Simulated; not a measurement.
**InP: one change and its effect**

System: InP (F-43m, 2 atoms in the cell).
Method of run 1: DFT, r2SCAN, plane waves, PAW, no spin polarisation.

The structure was built on a prototype by a generator. The geometry comes from this level: r2SCAN. Text and figures count atoms from 1; the logs count them from 0 in places.

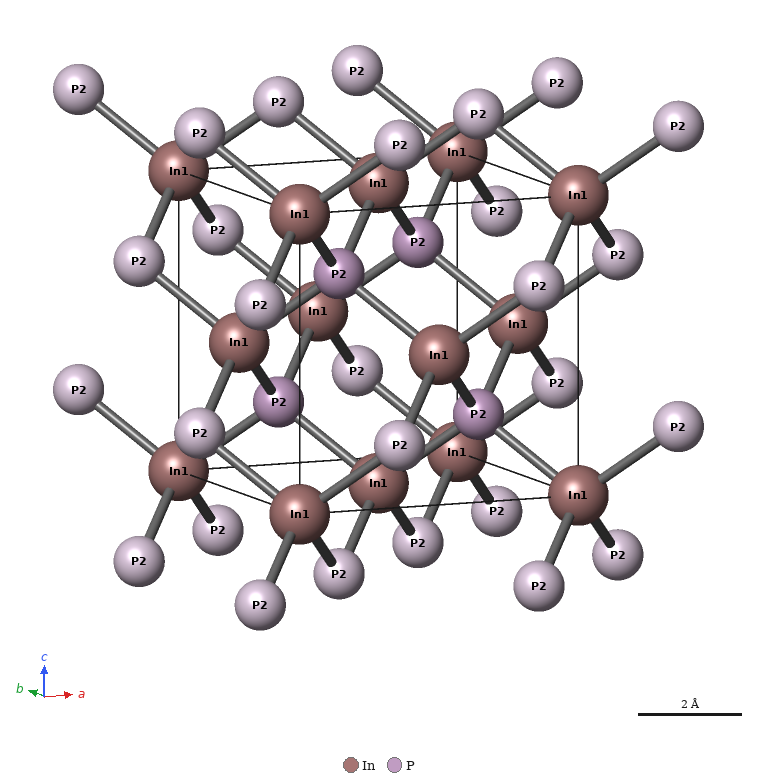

Fig. 1: The input geometry (ball-and-stick view of the cell 4 times as large as that of the calculation, set on its symmetry axes, seen slightly off an axis; neighbours outside the cell are drawn fainter; atoms are numbered from 1 in the order of the input). Near neighbours in the crystal (not all of them lie inside the picture): In has 4 P at 2.56 Å; P has 4 In at 2.56 Å.

**Input file, run 1**
```yaml
crystal:
  lattice:
    - [0.0, 2.953787642, 2.953787642]
    - [2.953787642, 0.0, 2.953787642]
    - [2.953787642, 2.953787642, 0.0]
  atoms:
    - { symbol: In, position: [0.0, 0.0, 0.0] }
    - { symbol: P, position: [0.25, 0.25, 0.25] }
kpoints:
  mp_grid: { grid: [8, 8, 8] }
  band_path:
    path:
      - [0.0, 0.0, 0.0]
      - [-0.5, -0.5, 0.0]
      - [-0.375, -0.375, 0.25]
      - [-0.375, 0.0, 0.375]
      - [0.0, 0.0, 0.5]
      - [-0.5, -0.25, 0.25]
    npoints: 1
hamiltonian:
  xc: r2scan
scf:
  occupations: { method: fixed }
  n_extra_bands: 4
output:
  forces: true
  stress: true
  eigenvalues: true
```

Command:
```bash
dft run input.yaml --threads 2 --pin off --max-ram 3686MiB --backend cpu --events-out ev --progress --plain --runs-dir out
```

Hardware: 2 threads of Arm Neoverse V1, 24 GiB of memory available, shared host.

**Output, shortened to warnings, some set-up lines, iterations and results (run 1)**
```
Basis set: ecut = 500 eV, 1363 PW (Γ), exchange–correlation on 128×128×128 points (64 copies of the dense FFT grid, shifted against one another)
Symmetry: 24 space group operations
k-points: 29 of 512 (time reversal used)
Initial density: superposition of atomic densities (neutral atoms: chi_scale 0, normalization atom), corrected by the library's trained network
[...]
SCF iter   1: F=—  HF=-6371.731250 eV  |F-HF|=—  |Δ(HF+E_count)|=         —  Δρ=6.81e-3  dr2=1.83e-2  dr2_τ=1.03e-2  ethr=1.77e-3  ⟨swp⟩=5.1  Hψ=2064  notcnv=0  defer=52
SCF iter   2: F=—  HF=-6371.737927 eV  |F-HF|=—  |Δ(HF+E_count)|=   6.68e-3  Δρ=1.83e-3  dr2=1.98e-3  dr2_τ=1.15e-4  ethr=1.02e-4  ⟨swp⟩=3.0  Hψ=980  notcnv=0  defer=53
SCF iter   3: F=—  HF=-6371.737928 eV  |F-HF|=—  |Δ(HF+E_count)|=   4.50e-7  Δρ=1.08e-3  dr2=3.61e-4  dr2_τ=1.09e-5  ethr=1.10e-5  ⟨swp⟩=3.4  Hψ=707  notcnv=0  defer=53
SCF iter   4: F=—  HF=-6371.738018 eV  |F-HF|=—  |Δ(HF+E_count)|=   9.06e-5  Δρ=4.65e-4  dr2=6.76e-5  dr2_τ=1.21e-6  ethr=2.00e-6  ⟨swp⟩=2.3  Hψ=457  notcnv=0  defer=53
SCF iter   5: F=—  HF=-6371.738028 eV  |F-HF|=—  |Δ(HF+E_count)|=   1.01e-5  Δρ=8.64e-5  dr2=2.29e-6  dr2_τ=5.31e-8  ethr=3.76e-7  ⟨swp⟩=2.3  Hψ=625  notcnv=0  defer=43
SCF iter   6: F=-6371.738029 eV  HF=-6371.738029 eV  |F-HF|=1.50e-8  |Δ(HF+E_count)|=   6.16e-7  Δρ=1.30e-5  dr2=5.64e-8  dr2_τ=1.57e-9  ethr=5.56e-10  ⟨swp⟩=7.4  Hψ=2542  …
SCF 1 converged in 6 iterations: F = -6371.738029 eV  dr2 = 5.64e-8
NSCF: frozen V_eff on 6 k-points
SCF converged after 6 iterations
Free energy (F): -6371.738029 eV
Harris-Foulkes:  -6371.738029 eV  (|F-HF|=1.50e-8)
Internal energy: -6371.738029 eV  (E = F + TS)
E sigma→0 (E₀):  -6371.738029 eV
Fermi energy:    6.518924 eV
--- Per-component energies (eV) ---
  E_band       = -66.060651
  E_kinetic    = 312.651435
  E_local      = -1413.991076  (includes V_loc(G=0)·N_el)
  E_nonlocal   = 401.510710
  E_hartree    = 558.434424
  E_xc         = -258.752184
  E_vxc        = -170.892400  (∫ρ·V_xc dr)
  E_paw        = -4761.381820  (= ΣΔE_a)
  E_vpaw       = -322.416550  (= ΣTr[D̂ρ^β])
  E_aug_tail   = 0.000008  (compensation charges beyond the density's cutoff)
  E_vtau       = 10.211620  (kinetic-family band-sum trace: ∫τ·v_τ [+ j·A + Jᵃ·Aᵃ] dr)
  E_ewald      = -1211.084230
  E_core_change = 0.874704  (= ΣΔE_core)
  E_smearing   = -0.000000  (= −TS)
  E_closure    = -0.000000  (closes the sum)
  Σ components = -6371.738029   (vs F -6371.738029, Δ=0.00e0)
--- Forces (eV/Å), atoms counted from 1 ---
  atom   1  In     0.00000000    -0.00000000     0.00000000
  atom   2  P     -0.00000000     0.00000000    -0.00000000
  max |Σ_I F_I| component: 9.25e-17 eV/Å
--- Stress (GPa, compression-positive) ---
       -0.026580      -0.000000      -0.000000
        0.000000      -0.026580       0.000000
       -0.000000       0.000000      -0.026580
  P = ⅓ Tr σ = -0.0266 GPa (-0.266 kbar)
```

For run 2 the input was changed thus:
```diff
-  xc: r2scan
+  xc: pbe
```

What does this change do to the results?

The total energies belong to different methods, so their difference says nothing on which is more stable or more accurate. The gap on the mesh goes from 1.03 to 0.59 eV. The pressure goes from −0.03 to 1.65 GPa. The functional changes from r2SCAN to PBE. The number of SCF iterations is the same. The default cutoff goes from 500 to 420 eV with the change. The plane waves at Γ go from 1363 to 965.

**Output, shortened to warnings, some set-up lines, iterations and results (run 2)**
```
Basis set: ecut = 420 eV, 965 PW (Γ), exchange–correlation on 60×60×60 points (8 copies of the dense FFT grid, shifted against one another)
Symmetry: 24 space group operations
k-points: 29 of 512 (time reversal used)
Initial density: superposition of atomic densities (neutral atoms: chi_scale 0, normalization atom), corrected by the library's trained network
[...]
SCF iter   1: F=—  HF=-6354.001883 eV  |F-HF|=—  |Δ(HF+E_count)|=         —  Δρ=1.94e-3  dr2=4.19e-3  ethr=1.77e-3  ⟨swp⟩=5.0  Hψ=1989  notcnv=0  defer=51
SCF iter   2: F=—  HF=-6353.999832 eV  |F-HF|=—  |Δ(HF+E_count)|=   2.05e-3  Δρ=1.19e-3  dr2=7.27e-4  ethr=2.33e-5  ⟨swp⟩=3.0  Hψ=990  notcnv=0  defer=54
SCF iter   3: F=—  HF=-6353.999639 eV  |F-HF|=—  |Δ(HF+E_count)|=   1.93e-4  Δρ=3.58e-4  dr2=6.76e-5  ethr=4.04e-6  ⟨swp⟩=2.0  Hψ=699  notcnv=0  defer=54
SCF iter   4: F=—  HF=-6353.999693 eV  |F-HF|=—  |Δ(HF+E_count)|=   5.33e-5  Δρ=1.15e-4  dr2=5.30e-6  ethr=3.75e-7  ⟨swp⟩=2.0  Hψ=694  notcnv=0  defer=49
SCF iter   5: F=—  HF=-6353.999695 eV  |F-HF|=—  |Δ(HF+E_count)|=   2.87e-6  Δρ=6.82e-5  dr2=2.23e-6  ethr=2.94e-8  ⟨swp⟩=2.0  Hψ=638  notcnv=0  defer=52
SCF iter   6: F=-6353.999695 eV  HF=-6353.999695 eV  |F-HF|=1.55e-8  |Δ(HF+E_count)|=   5.31e-7  Δρ=8.60e-6  dr2=3.33e-8  ethr=5.56e-10  ⟨swp⟩=8.6  Hψ=2610  notcnv=0
SCF 1 converged in 6 iterations: F = -6353.999695 eV  dr2 = 3.33e-8
NSCF: frozen V_eff on 6 k-points
SCF converged after 6 iterations
Free energy (F): -6353.999695 eV
Harris-Foulkes:  -6353.999695 eV  (|F-HF|=1.55e-8)
Internal energy: -6353.999695 eV  (E = F + TS)
E sigma→0 (E₀):  -6353.999695 eV
Fermi energy:    6.698651 eV
--- Per-component energies (eV) ---
  E_band       = -56.450022
  E_kinetic    = 313.019149
  E_local      = -1412.559406  (includes V_loc(G=0)·N_el)
  E_nonlocal   = 401.392716
  E_hartree    = 556.777641
  E_xc         = -276.362923
  E_vxc        = -159.551726  (∫ρ·V_xc dr)
  E_paw        = -4725.182670  (= ΣΔE_a)
  E_vpaw       = -312.311226  (= ΣTr[D̂ρ^β])
  E_aug_tail   = 0.000029  (compensation charges beyond the density's cutoff)
  E_ewald      = -1211.084230
  E_smearing   = -0.000000  (= −TS)
  E_closure    = -0.000000  (closes the sum)
  Σ components = -6353.999695   (vs F -6353.999695, Δ=0.00e0)
--- Forces (eV/Å), atoms counted from 1 ---
  atom   1  In     0.00000000    -0.00000000     0.00000000
  atom   2  P     -0.00000000     0.00000000     0.00000000
  max |Σ_I F_I| component: 7.40e-17 eV/Å
--- Stress (GPa, compression-positive) ---
        1.651364       0.000000       0.000000
       -0.000000       1.651364       0.000000
        0.000000       0.000000       1.651364
  P = ⅓ Tr σ = 1.6514 GPa (16.514 kbar)
```

**The two runs side by side**

```tsv
quantity	run 1	run 2
outcome	converged	converged
free energy per atom (eV)	−3185.8690	−3176.9998
gap on the mesh (eV)	1.03	0.59
pressure (GPa)	−0.03	1.65
largest force (eV/Å)	0.000	0.000
SCF iterations	6	6
irreducible k-points	29	29
plane waves at Γ	1363	965
wall time (shared host)	3.8 s	1.6 s
```
